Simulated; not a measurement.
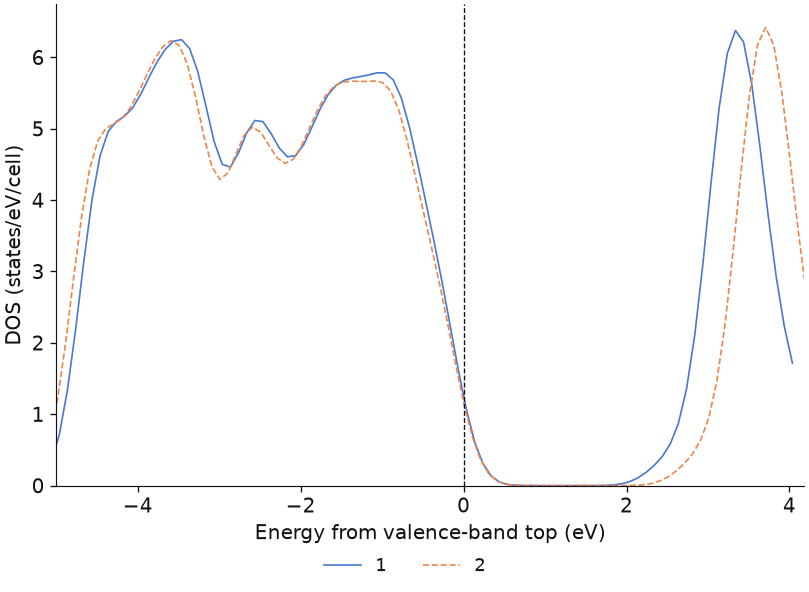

Total densities of states of ZrTiO$_{4}$, space group I-4m2, 6 atoms in the primitive cell, relaxed with r2SCAN (a = 3.895 Å, c = 10.171 Å (tetragonal axes)), by two methods on the same cell. The DOS curves are built from the levels of the k mesh with Gaussians 0.55 eV wide, which also blur the band edges; ripples of that width can come from the mesh. Each is counted from its own valence-band top.

Which curve is which? The methods: PBE, r2SCAN.

1 is PBE; 2 is r2SCAN. PBE gives a gap of 2.26 eV and r2SCAN gives a gap of 2.62 eV.

Settings. PBE: built-in PAW set, no spin polarisation, no spin-orbit coupling, 10×10×10 k mesh, 420 eV cutoff, Fermi-Dirac smearing of 0.02 eV. r2SCAN: built-in PAW set, no spin polarisation, no spin-orbit coupling, 10×10×10 k mesh, 500 eV cutoff, fixed occupations.

Gaps are the smallest over all k points computed. The cell is at 4 GPa in PBE and 0 GPa in r2SCAN. LDA, GGA and most meta-GGA functionals understate gaps. The cell was built by a generator and needn't be a form met in nature. r2SCAN: the PAW data sets were made with another functional.

Wall times with 6 atoms in the input: PBE band structure, 16 s; r2SCAN single point, 26 s. They ran on 2 threads of AMD EPYC 7R13 (Zen 3). The times give a sense of scale, and aren't a controlled comparison. The hosts were shared with other jobs. The program was a development build.
